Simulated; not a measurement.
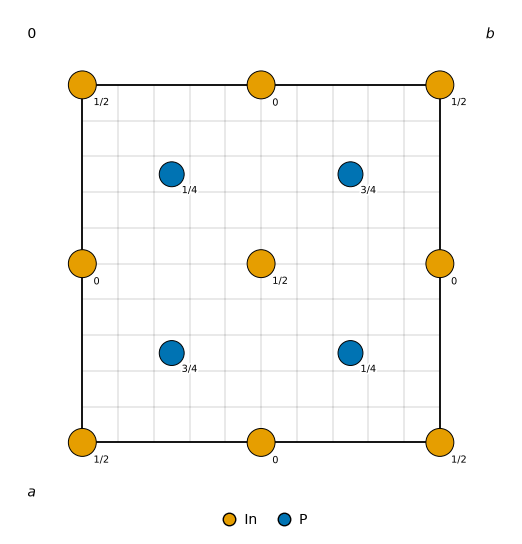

Plan of a unit cell projected along c (a down the page, b across); the numbers are heights as fractions of c, and atoms on the cell's edges are repeated. The grid marks tenths of a and b. Source: coordinates from a relaxation with the program, DFT PBE, scalar-relativistic, plane waves, PAW; the starting structure was generated, so it need not be a known form of this composition. Geometry calculated from the standardised cell; symmetry tolerance 0.002 Å.

a = 5.960 Å, b = 5.960 Å, c = 5.960 Å, α = 90.00°, β = 90.00°, γ = 90.00°.

Question: What does the cell contain?

Answer: 4 In, 4 P: InP, Z = 4.

Question: Give the fractional coordinates of all atoms, to two places.

Answer:
```csv
atom,x,y,z
In,0.50,0.50,0.50
P,0.75,0.25,0.75
In,0.50,0.00,0.00
P,0.75,0.75,0.25
In,0.00,0.50,0.00
P,0.25,0.25,0.25
In,0.00,0.00,0.50
P,0.25,0.75,0.75
```

Cost: the PBE cell relaxation behind this (6 atoms in its input) took 2.6 min of wall time on one thread of Arm Neoverse V1, with a peak memory of 0.55 GiB. The host was shared with other jobs. The program was a development build.
